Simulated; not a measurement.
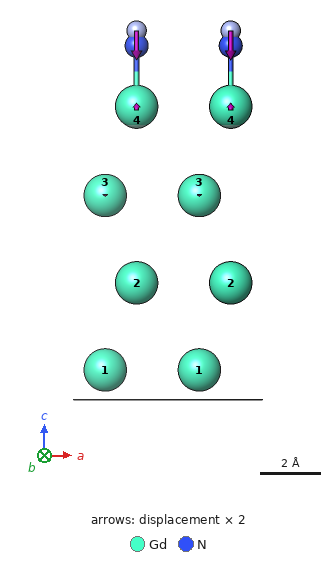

A constrained relaxation of a slab of composition Gd4N (cut from the P6_3/mmc phase). The starting structure is drawn faded, the final one solid; purple arrows show the displacements, magnified 2 times.

A ball-and-stick model of the 2 × 2 repeat of the cell, outlined in the plane, without the vacuum, seen along the b axis.

The slab is the (0 0 1) face of Gd with N on it. 2 atoms are held fixed.

Level of theory: DFT PBE+U, scalar-relativistic, plane waves, PAW.

Input
```yaml
crystal:
  lattice:
    - [3.6515676488, 0.0, 0.0]
    - [-1.8257838244, 3.1623503475, 0.0]
    - [0.0, 0.0, 27.7792696265]
  atoms:
    - { symbol: Gd, position: [0.3333333333, 0.6666666667, 0.3059835666], spin: 8.4 }
    - { symbol: Gd, position: [0.6666666667, 0.3333333333, 0.4113291444], spin: 8.23 }
    - { symbol: Gd, position: [0.3333333333, 0.6666666667, 0.5186165758], spin: 8.2 }
    - { symbol: Gd, position: [0.6666666667, 0.3333333333, 0.6199298729], spin: 8.34 }
    - { symbol: "N", position: [0.6666666667, 0.3333333333, 0.7164046915], spin: 3.0 }
basis:
  ecutwfc: 420
kpoints:
  mp_grid: { grid: [9, 9, 1] }
hamiltonian:
  xc: pbe
  hubbard: { sites: [{ species: Gd, l: f, u_eff: 6.0 }] }
scf:
  occupations: { method: gaussian, width: 0.1 }
  lower_state_search: "off"
output:
  forces: true
  eigenvalues: true
  populations: true
  write_density: true
  write_potential: true
  elf: true
  volumetric_format: npy
magnetization:
  spin_polarized: true
relax:
  adjacent_minimum: "off"
  f_tol: 0.03
  max_steps: 70
  constraints: [{ sites: [0, 1] }]
efield:
  axis: 3
  dipole_correction: true
  ramp_width: 0.04
```

Command:
```bash
dft run input.yaml --threads 4 --pin off --max-ram 10240MiB --backend cpu --events-out ev --progress --plain --runs-dir out
```

Q: Atoms of which element are displaced furthest, and by how much?

A: Nitrogen: up to 0.51 Å, against 0.13 Å for gadolinium.

Q: Describe the change and its energy.

A: N5 moves most: 0.51 Å along the normal (−c). Largest moves by element: N 0.51 Å, Gd 0.13 Å. The cell doesn't change. Near-neighbour distances that change, for instance: Gd4–N5 2.680 → 2.040 Å, Gd3–Gd4 3.516 → 3.660 Å. After 3 accepted moves (4 points after the start) the energy has fallen by 0.834 eV per cell of the calculation. Largest force component left free by the constraints: 1.6 eV/Å at the start, 0.015 eV/Å at the end. 1 step only repeated the SCF at the same geometry.

Limits of the set-up: the periodic images lie only 3.7 Å apart, so the values are limited by the cell's size.

Timing: the PBE+U relaxation behind this (5 atoms in its input) took 2.4 min on 4 threads of Arm Neoverse V2, with a peak memory of 1.1 GiB. The host was shared, and the program was a development build.
